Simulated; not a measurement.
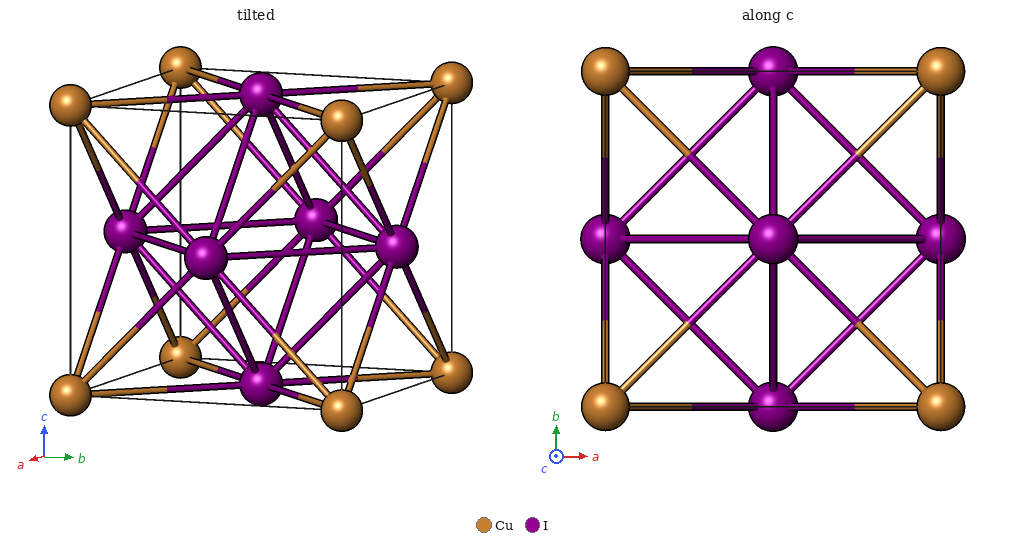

We look at a ball-and-stick model of the crystal slightly off an axis and along the c axis. The frame is the conventional unit cell; atoms at its boundary are shown with their periodic copies. Cell: a = 5.07 Å, b = 5.07 Å, c = 5.07 Å, α = 90.00°, β = 90.00°, γ = 90.00°.

The cell started as a structure type filled with these elements by a generator (whether the compound takes this form wasn't checked). Earlier steps of the study may have refined or changed the cell and positions. The program was used for an electronic-structure calculation on it.

> Summary of the structure:

This is CuI3. The structure has Pm-3m (No. 221) symmetry and a primitive cubic lattice. The arrangement is known as Cu₃Au (L1₂) type. The cell has 4 atoms, namely 1 Cu, 3 I. Each Cu has twelve I in a cuboctahedral arrangement at about 3.6 Å. Each I atom has eight I and four Cu in a cuboctahedral arrangement (about 3.6 Å to I, 3.6 Å to Cu) around it. The bonds build a three-dimensional framework.

Method used: DFT PBE, scalar-relativistic, plane waves, PAW. It ran with a 420 eV plane-wave basis, a 10×10×10 sampling of the Brillouin zone, Gaussian smearing of 0.1 eV, no spin polarisation.

> Is the electronic structure metallic or gapped?

No gap: in this calculation bands cross the Fermi level.

> How are the electrons shared out in a Bader analysis?

Cu +0.50 e; I -0.17 e.

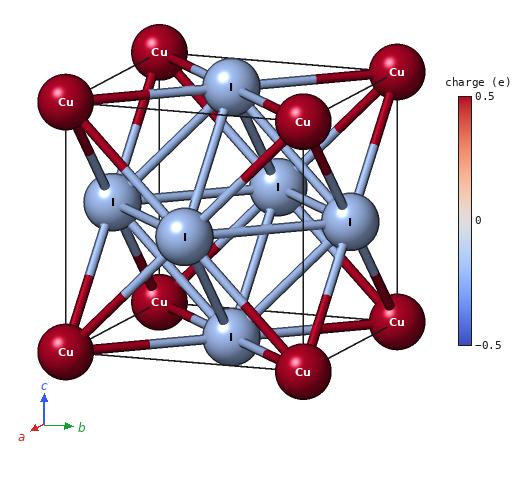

The atoms coloured by those charges. The run's cell of 4 atoms is drawn.

> Do the forces and the stress vanish for this geometry?

Yes. All forces vanish to within 0.01 eV/Å. The pressure is 0.0 GPa, close to zero.

Timing: the PBE single point behind this (4 atoms in its input) took 67 s of wall time on one thread of Arm Neoverse V1, with a peak memory of 0.59 GiB. The command was `dft run input.yaml --threads 1 --pin off --max-ram 2048MiB --backend cpu --events-out ev --progress --plain --runs-dir out`. The host was shared, so the time is rough. The program was a development build.
